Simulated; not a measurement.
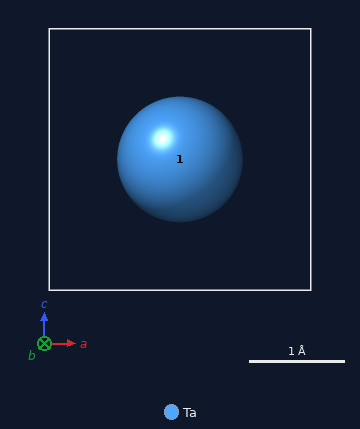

Figure 1. The starting structure (ball-and-stick view of the cell of the calculation, along the b axis; atoms are numbered from 1 in the order of the input). An atom can appear more than once, as a periodic image. Near neighbours in the periodic cell (some may lie outside the picture): Ta has 6 Ta at 2.75 Å.

Geometry relaxation of Ta

Ta (Pm-3m, 1 atom in the cell), computed with DFT PBE, scalar-relativistic, plane waves, PAW, no spin polarisation.

The structure was made by a generator, so it may or may not be a known phase. Figures and captions count atoms from 1; the log counts them from 0 in places.

**Log**
```
Engine: dft, x86_64-unknown-linux-gnu
Pseudopotentials: kind: paw
Pseudopotential: Ta, paw, valence charge 13, recommended cutoff 420 eV (normal), Ta.paw
Functional definition: PBE
  parameter kappa = 0.804
  parameter beta = 0.06672455060314922
  exchange = pbe_x(kappa = kappa, mu = beta*pi^2/3)
  correlation = pbe_c(beta = beta)
Crystal: 1 atoms, lattice volume = 20.875 Å³
Basis set: ecut = 420 eV, 437 PW (Γ), exchange–correlation on 40×40×40 points (8 copies of the dense FFT grid, shifted against one another)
Bands: 11, of which v1, the nominal top of the filled ones, is band 7 counted from 1 (6 counted from 0)
Symmetry: 48 space group operations
Space group: Pm-3m (ITA 221), of the structure as read, at distance tolerance 2.8e-5 Å
k-points: 286 of 8000
Non-local potential: Ta, projectors of the file, l = 0: 3, l = 1: 2, l = 2: 2, l = 3: 1
PAW form: soft (Blöchl's): semilocal exchange-correlation on the pseudo side does not see the compensation charge
PAW one-centre angular grid: Ta, 590 points (default); XC on 64 Gauss nodes
Initial density: superposition of atomic densities (neutral atoms: chi_scale 0, normalization atom), corrected by the library's trained network
Initial wavefunctions: pseudopotential atomic-orbital guess
Functional: x = pbe(κ = 0.804, μ = 0.2195149727645171), c = pbe(β = 0.06672455060314922)
SCF iter   1: F=—  HF=-9931.128937 eV  |F-HF|=—  |Δ(HF+E_count)|=         —  Δρ=3.48e-3  dr2=1.40e-3  ethr=1.77e-3  ⟨swp⟩=5.0  Hψ=17877  notcnv=0
preconditioner: auto → none  [metal: Δε(μ)=0.005 eV  Ē_g=7.120 eV  σ=0.100 eV  W_gap=0.03  n_scr=6 (ndim 8)  ℏωp=18.2 eV  f_vac=0.000  D(μ)=1.24/eV (n_scr^D=18)  sad-step TF]
SCF iter   2: F=—  HF=-9931.128557 eV  |F-HF|=—  |Δ(HF+E_count)|=   3.80e-4  Δρ=2.06e-3  dr2=5.34e-4  ethr=1.08e-5  ⟨swp⟩=2.1  Hψ=6187  notcnv=0
SCF iter   3: F=—  HF=-9931.128571 eV  |F-HF|=—  |Δ(HF+E_count)|=   1.45e-5  Δρ=2.56e-4  dr2=8.32e-6  ethr=4.11e-6  ⟨swp⟩=2.1  Hψ=3648  notcnv=0
SCF iter   4: F=—  HF=-9931.128571 eV  |F-HF|=—  |Δ(HF+E_count)|=   6.33e-7  Δρ=4.34e-5  dr2=1.33e-7  ethr=6.40e-8  ⟨swp⟩=2.4  Hψ=4944  notcnv=0
iter 5 did not close the SCF: its close was put off for the readings that it lacked (scf_convergence_deferred on its scf_iter line)
SCF iter   5: F=-9931.128571 eV  HF=-9931.128571 eV  |F-HF|=1.21e-8  |Δ(HF+E_count)|=   3.45e-8  Δρ=8.57e-6  dr2=1.63e-8  ethr=1.02e-9  ⟨swp⟩=2.0  Hψ=3829  notcnv=0
SCF iter   6: F=-9931.128571 eV  HF=-9931.128571 eV  |F-HF|=1.38e-10  |Δ(HF+E_count)|=   6.20e-9  Δρ=2.38e-6  dr2=4.97e-10  ethr=1.25e-10  ⟨swp⟩=6.2  Hψ=16927  notcnv=0
SCF 1 converged in 6 iterations: F = -9931.128571 eV  dr2 = 4.97e-10
  greatest PAW one-centre occupation: 1.000 electrons in one spin orbital (limit 2), on the Ta atom at site 0 (counted from 0), in its partial waves of l = 0
relax step   1: F+E_penalty+E_count = -9931.12857064 eV  Δ(F+E_penalty+E_count) = +0.000e0 eV  max|allowed force component| = 0.000e0 eV/Å  Δτ_max = 0.0000 Å  P = -1.135 GPa  Ω = 20.875 Å³  (6 SCF iters, dr2 threshold 1.00e-7 eV, accepted)
Crystal: 1 atoms, lattice volume = 20.416 Å³
Basis set: ecut = 420 eV, 389 PW (Γ), exchange–correlation on 40×40×40 points (8 copies of the dense FFT grid, shifted against one another)
Initial density: handed on by an earlier stage of this run
Initial wavefunctions: those handed on with the density
iter 1 solved again at ethr=1.16e-6 eV; its pass at ethr=3.10e-3 eV (dr2=1.51e-4 eV) is discarded
SCF iter   1: F=—  HF=-9931.127408 eV  |F-HF|=—  |Δ(HF+E_count)|=         —  Δρ=7.71e-4  dr2=1.21e-4  ethr=1.16e-6  ⟨swp⟩=2.2  Hψ=22688  notcnv=0
preconditioner: auto → none  [metal: Δε(μ)=0.009 eV  Ē_g=7.280 eV  σ=0.100 eV  W_gap=0.05  n_scr=6 (ndim 8)  ℏωp=18.4 eV  f_vac=0.000  D(μ)=1.27/eV (n_scr^D=18)]
SCF iter   2: F=—  HF=-9931.127394 eV  |F-HF|=—  |Δ(HF+E_count)|=   1.44e-5  Δρ=2.80e-4  dr2=7.61e-6  ethr=9.30e-7  ⟨swp⟩=2.0  Hψ=3826  notcnv=0
SCF iter   3: F=—  HF=-9931.127399 eV  |F-HF|=—  |Δ(HF+E_count)|=   5.18e-6  Δρ=8.03e-5  dr2=4.75e-7  ethr=5.85e-8  ⟨swp⟩=2.3  Hψ=4225  notcnv=0
SCF iter   4: F=-9931.127400 eV  HF=-9931.127400 eV  |F-HF|=1.34e-9  |Δ(HF+E_count)|=   8.64e-7  Δρ=6.55e-6  dr2=5.67e-9  ethr=7.69e-10  ⟨swp⟩=9.1  Hψ=20198  notcnv=0
SCF 2 converged in 4 iterations: F = -9931.127400 eV  dr2 = 5.67e-9
relax step   2: F+E_penalty+E_count = -9931.12739969 eV  Δ(F+E_penalty+E_count) = +1.171e-3 eV  max|allowed force component| = 0.000e0 eV/Å  Δτ_max = 0.0000 Å  P = +2.099 GPa  Ω = 20.416 Å³  energy of the carried Pulay correction = +1.301e-4 eV  (4 SCF iters, dr2 threshold 1.00e-7 eV, rejected (line search))
Crystal: 1 atoms, lattice volume = 20.712 Å³
iter 1 solved again at ethr=5.99e-7 eV; its pass at ethr=3.10e-3 eV (dr2=7.79e-5 eV) is discarded
SCF iter   1: F=—  HF=-9931.129212 eV  |F-HF|=—  |Δ(HF+E_count)|=         —  Δρ=4.98e-4  dr2=5.27e-5  ethr=5.99e-7  ⟨swp⟩=2.4  Hψ=22307  notcnv=0
preconditioner: auto → none  [metal: Δε(μ)=0.001 eV  Ē_g=7.183 eV  σ=0.100 eV  W_gap=0.00  n_scr=6 (ndim 8)  ℏωp=18.2 eV  f_vac=0.000  D(μ)=1.25/eV (n_scr^D=18)]
SCF iter   2: F=—  HF=-9931.129207 eV  |F-HF|=—  |Δ(HF+E_count)|=   5.44e-6  Δρ=1.79e-4  dr2=3.28e-6  ethr=4.05e-7  ⟨swp⟩=2.1  Hψ=3838  notcnv=0
SCF iter   3: F=—  HF=-9931.129208 eV  |F-HF|=—  |Δ(HF+E_count)|=   7.62e-7  Δρ=5.10e-5  dr2=1.99e-7  ethr=2.52e-8  ⟨swp⟩=2.4  Hψ=4369  notcnv=0
SCF iter   4: F=—  HF=-9931.129209 eV  |F-HF|=—  |Δ(HF+E_count)|=   1.87e-6  Δρ=4.39e-6  dr2=2.49e-9  ethr=1.53e-9  ⟨swp⟩=2.3  Hψ=3822  notcnv=0
SCF iter   5: F=—  HF=-9931.129209 eV  |F-HF|=—  |Δ(HF+E_count)|=   1.38e-9  Δρ=3.57e-7  dr2=1.66e-11  ethr=1.92e-11  ⟨swp⟩=2.7  Hψ=4611  notcnv=0
SCF iter   6: F=-9931.129209 eV  HF=-9931.129209 eV  |F-HF|=5.46e-12  |Δ(HF+E_count)|=  5.46e-12  Δρ=3.23e-8  dr2=2.04e-13  ethr=1.00e-12  ⟨swp⟩=5.2  Hψ=11027  notcnv=0
SCF 3 converged in 6 iterations: F = -9931.129209 eV  dr2 = 2.04e-13
relax step   3: F+E_penalty+E_count = -9931.12920942 eV  Δ(F+E_penalty+E_count) = -6.388e-4 eV  max|allowed force component| = 0.000e0 eV/Å  Δτ_max = 0.0000 Å  P = -0.021 GPa  Ω = 20.712 Å³  energy of the carried Pulay correction = +4.599e-5 eV  (6 SCF iters, accepted)
Initial wavefunctions: pseudopotential atomic-orbital guess (no wavefunctions were taken with the density)
iter 1 solved again at ethr=4.28e-8 eV; its pass at ethr=3.10e-3 eV (dr2=5.57e-6 eV) is discarded
SCF iter   1: F=—  HF=-9931.129164 eV  |F-HF|=—  |Δ(HF+E_count)|=         —  Δρ=1.31e-5  dr2=4.02e-9  ethr=4.28e-8  ⟨swp⟩=3.2  Hψ=26825  notcnv=0
preconditioner: auto → none  [metal: Δε(μ)=0.004 eV  Ē_g=7.181 eV  σ=0.100 eV  W_gap=0.02  n_scr=6 (ndim 8)  ℏωp=18.2 eV  f_vac=0.000  D(μ)=1.25/eV (n_scr^D=18)]
SCF iter   2: F=—  HF=-9931.129165 eV  |F-HF|=—  |Δ(HF+E_count)|=   5.86e-7  Δρ=6.42e-6  dr2=8.87e-10  ethr=3.10e-11  ⟨swp⟩=2.6  Hψ=5195  notcnv=0
SCF iter   3: F=—  HF=-9931.129165 eV  |F-HF|=—  |Δ(HF+E_count)|=   1.20e-9  Δρ=4.78e-7  dr2=3.74e-11  ethr=6.82e-12  ⟨swp⟩=2.9  Hψ=4997  notcnv=0
SCF iter   4: F=-9931.129165 eV  HF=-9931.129165 eV  |F-HF|=9.09e-12  |Δ(HF+E_count)|=  1.46e-11  Δρ=1.90e-7  dr2=2.17e-12  ethr=1.00e-12  ⟨swp⟩=6.0  Hψ=13468  notcnv=0
SCF 4 converged in 4 iterations: F = -9931.129165 eV  dr2 = 2.17e-12
relax step   4: F+E_penalty+E_count = -9931.12916478 eV  Δ(F+E_penalty+E_count) = +4.464e-5 eV  max|allowed force component| = 0.000e0 eV/Å  Δτ_max = 0.0000 Å  P = -0.024 GPa  Ω = 20.712 Å³  stress off target by 2.41e-2 GPa  SCF on the basis re-selected at this cell (its energy is not comparable with the rows above)  (4 SCF iters)
```

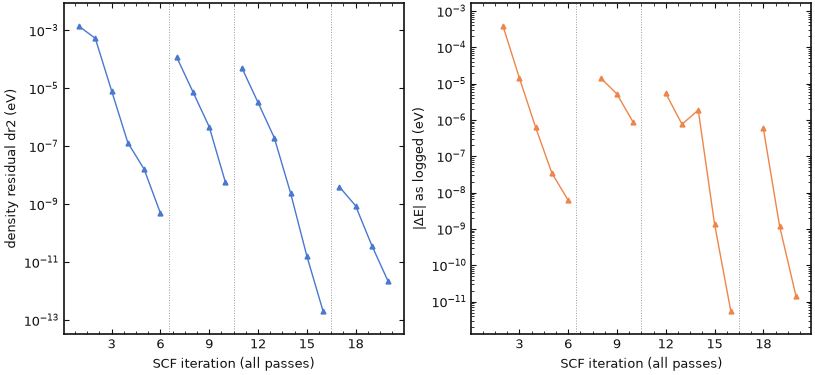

Figure 2. Convergence of the self-consistent field: density residual dr2 and size of the energy change against the SCF iteration. The dotted lines part the SCF passes of the relaxation: geometry steps, rejected trials and re-solves on a re-selected basis. The passes take 6, 4, 6 and 4 iterations.

```
basis re-selected at this cell: Δ(F+E_penalty+E_count) = +4.464e-5 eV, ΔP = -0.003 GPa vs the last step (what re-selecting the basis moved, of the pressure what is left beyond the Pulay correction that the steps carried, after the strain that the cell walked since its last selection, with what the two solves' SCF thresholds leave and, on support functions, any second-order correction that the steps lacked; it is no measure of the basis error at this ecutwfc). This SCF's stress stands 2.41e-2 GPa from its target on what of the cell is left free (relax.cell.stress_tol is 5.00e-2 GPa) and its largest allowed force component is 0.00e0 eV/Å (relax.f_tol is 1.00e-2 eV/Å): within both
SCF converged after 4 iterations
Free energy (F): -9931.129165 eV
Harris-Foulkes:  -9931.129165 eV  (|F-HF|=9.09e-12)
Internal energy: -9931.122923 eV  (E = F + TS)
E sigma→0 (E₀):  -9931.126044 eV
Entropy (-TS):   -0.006241 eV (-6.241 meV/atom)
Fermi energy:    15.843629 eV
--- Per-component energies (eV) ---
  E_band       = -141.331973
  E_kinetic    = 364.354466
  E_local      = -674.349688  (includes V_loc(G=0)·N_el)
  E_nonlocal   = 15.872355
  E_hartree    = 234.070296
  E_xc         = -217.365915
  E_vxc        = -202.625762  (∫ρ·V_xc dr)
  E_paw        = -8396.591229  (= ΣΔE_a)
  E_vpaw       = -112.724070  (= ΣTr[D̂ρ^β])
  E_aug_tail   = 0.000157  (compensation charges beyond the density's cutoff)
  E_ewald      = -1257.113364
  E_smearing   = -0.006241  (= −TS)
  E_closure    = -0.000000  (closes the sum)
  Σ components = -9931.129165   (vs F -9931.129165, Δ=0.00e0)
--- Forces (eV/Å), atoms counted from 1 ---
  atom   1  Ta     0.00000000    -0.00000000    -0.00000000
  max |Σ_I F_I| component: 1.05e-30 eV/Å
--- Stress (GPa, compression-positive) ---
       -0.024063       0.000000       0.000000
        0.000000      -0.024063       0.000000
        0.000000       0.000000      -0.024063
  P = ⅓ Tr σ = -0.0241 GPa (-0.241 kbar)
--- Band table (eV; the first three rows and the last of 286) ---
  k-point 0: bands = ["-51.5284", "-17.5062", "-17.5062", "-17.5062", "8.6523", "13.3065", "13.3065", "21.9791", "21.9791", "21.9791", "30.1450"]
  k-point 1: bands = ["-51.5263", "-17.5371", "-17.5036", "-17.5036", "8.7280", "13.3271", "13.3829", "21.8367", "21.8367", "21.9885", "29.7145"]
  k-point 2: bands = ["-51.5204", "-17.6260", "-17.4963", "-17.4963", "8.9470", "13.3875", "13.6087", "21.4533", "21.4533", "22.0157", "28.7426"]
  k-point 285: bands = ["-51.2817", "-18.3669", "-18.3669", "-18.3669", "13.6103", "13.6103", "13.6103", "23.3971", "24.7488", "24.7488", "27.1805"]
--- Relaxed structure (3 steps of the walk, 2 accepted, 1 SCFs on fresh bases) ---
  F+E_penalty+E_count = -9931.12916478 eV   max|allowed force component| = 0.000e0 eV/Å   (the final SCF, on the basis selected at the relaxed cell)
  cell:  # Å, volume = 20.7118 Å³
    - [2.746242840578908, 2.5679065925163143e-34, -1.2839532962581572e-34]
    - [2.5679065925163143e-34, 2.746242840578908, 0.0]
    - [-1.2839532962581572e-34, 0.0, 2.746242840578908]
  atoms:
    - { symbol: Ta, position: [0.5, 0.5, 0.5] }
```

**Trajectory as extended XYZ (Å, eV, eV/Å), 4 frames, from step=1 to step=4**
```
1
Lattice="2.7534 0.0000 0.0000 0.0000 2.7534 0.0000 0.0000 0.0000 2.7534" Properties=species:S:1:pos:R:3:forces:R:3 step=1 energy=-9931.12857 pressure_GPa=-1.13
Ta    1.3767    1.3767    1.3767    0.0000   0.0000   0.0000
1
Lattice="2.7331 0.0000 0.0000 0.0000 2.7331 0.0000 0.0000 0.0000 2.7331" Properties=species:S:1:pos:R:3:forces:R:3 step=2 energy=-9931.12740 pressure_GPa=2.10 accepted=F
Ta    1.3666    1.3666    1.3666    0.0000   0.0000   0.0000
1
Lattice="2.7462 0.0000 0.0000 0.0000 2.7462 0.0000 0.0000 0.0000 2.7462" Properties=species:S:1:pos:R:3:forces:R:3 step=3 energy=-9931.12921 pressure_GPa=-0.02
Ta    1.3731    1.3731    1.3731    0.0000   0.0000   0.0000
1
Lattice="2.7462 0.0000 0.0000 0.0000 2.7462 0.0000 0.0000 0.0000 2.7462" Properties=species:S:1:pos:R:3:forces:R:3 step=4 energy=-9931.12917 pressure_GPa=-0.02
Ta    1.3731    1.3731    1.3731    0.0000   0.0000   0.0000
```

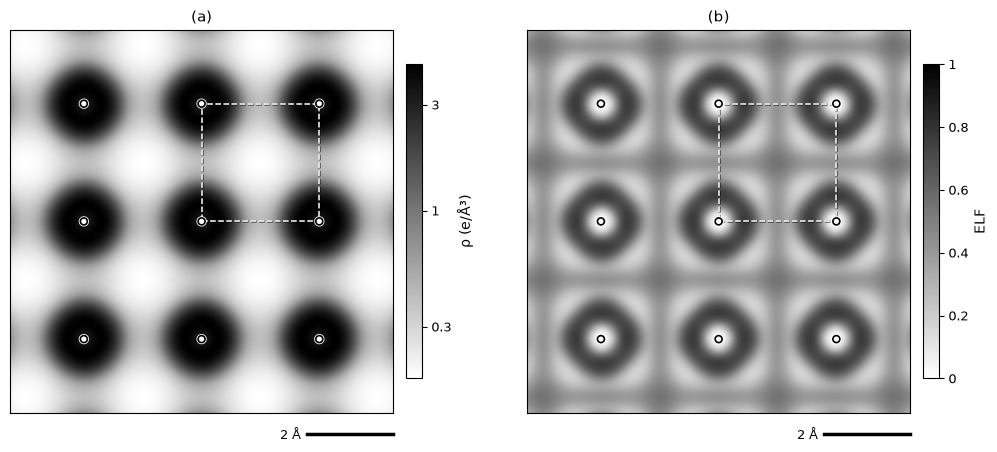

Figure 3. (a) valence electron density; (b) electron localisation function on the (100) plane of the conventional cell. Circles mark the nuclei in the plane (Ta). Atoms in the plane: Ta. Ta–Ta (2.75 Å): ρ is about 0.4 e/Å³ halfway; the ELF is about 0.45 at the midpoint, which marks nearly free electrons, as in a simple metal. Away from the nuclei the density in this plane falls to 0.18 e/Å³ at its lowest. 5. The strong features right at Ta lie inside the PAW spheres (semicore, d or f shells) and say nothing about bonding. The plotted fields are those of the smooth pseudo-waves, so they aren't physical inside the PAW spheres.

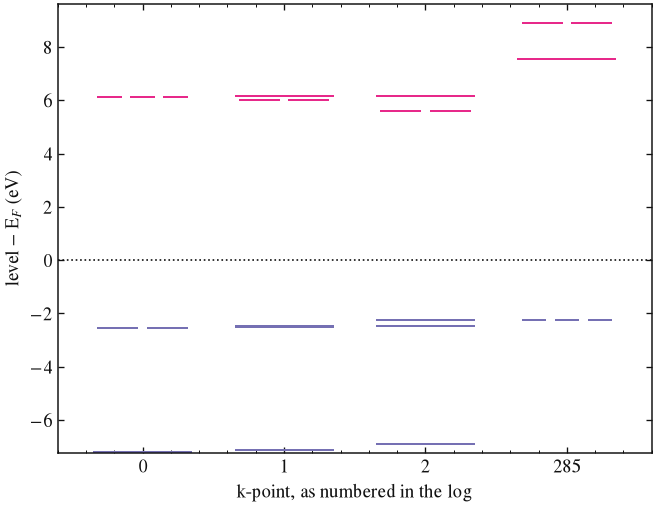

Figure 4. Kohn–Sham levels near the Fermi level (dotted) at the few k-points that the log prints; levels within 0.02 eV of each other stand side by side. The system is metallic on the full mesh.

The run was set up as follows.

**Input**
```yaml
crystal:
  lattice:
    - [2.7534443711, 0.0, 0.0]
    - [0.0, 2.7534443711, 0.0]
    - [0.0, 0.0, 2.7534443711]
  atoms:
    - { symbol: Ta, position: [0.5, 0.5, 0.5] }
basis:
  ecutwfc: 420
kpoints:
  mp_grid: { grid: [20, 20, 20] }
hamiltonian:
  xc: pbe
scf:
  occupations: { method: gaussian, width: 0.1 }
output:
  forces: true
  stress: true
  eigenvalues: true
  write_density: true
  write_potential: true
  elf: true
  volumetric_format: npy
relax:
  adjacent_minimum: "off"
  f_tol: 0.01
  max_steps: 80
  cell: { stress_tol: 0.05 }
```

Launched with:
```bash
dft run input.yaml --threads 1 --pin off --max-ram 2560MiB --backend cpu --events-out ev --progress --plain --runs-dir out
```

**Key numbers**

```tsv
quantity	value
outcome	converged
space group (tolerance 0.01 Å)	Pm-3m (221)
electrons treated	13
free energy	−9931.1292 eV
Fermi energy	15.844 eV
gap on the k-point mesh	none (metallic)
pressure	−0.02 GPa
final volume	20.71 Å³
largest force (length of the vector) at the end	under 0.001 eV/Å
final cell	a = 2.746 Å, b = 2.746 Å, c = 2.746 Å, α = 90.00°, β = 90.00°, γ = 90.00°
hardware	1 thread of Intel Xeon @ 2.70GHz, 189 GiB of memory available, shared host
wall time	14 s
peak memory	0.39 GiB
```

**Remarks**

Spin–orbit coupling is left out, which matters for Ta.
